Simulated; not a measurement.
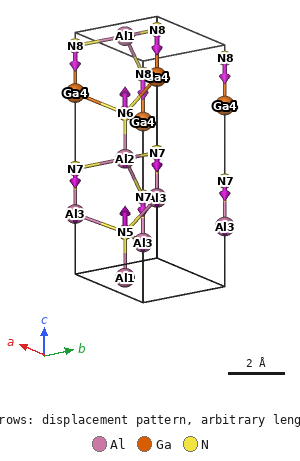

One vibrational mode of a crystal of Al3GaN4 (a generated structure) at the zone centre. Displacements are drawn as purple arrows; their common scale and sign are arbitrary. A ball-and-stick model of the cell of the calculation, seen from a free direction.

The calculation used DFT PBE, scalar-relativistic, plane waves, PAW. Set-up: plane-wave cutoff 420 eV; k-point mesh 12 × 12 × 4; occupations fixed; no spin polarisation.

Frequencies are those without the non-analytic (LO–TO) term.

Give the symmetry, activity and frequency of this mode.

This is the A₁ mode at 692 cm⁻¹, optical level 12 of 14, counted from below, infrared- and Raman-active by symmetry. The Ga atoms hardly move; all motion is along c; it stretches short Al–N bonds (1.91 Å); the kinetic energy is shared as N 99 %, Al 1 %. Its infrared intensity is 1 (D/Å)²/amu.

Timing: the PBE phonon run behind this took 14 min of wall time on 4 threads of Arm Neoverse V2, with a peak memory of 2.2 GiB. The host was shared, so the time is rough. The program was a development build.
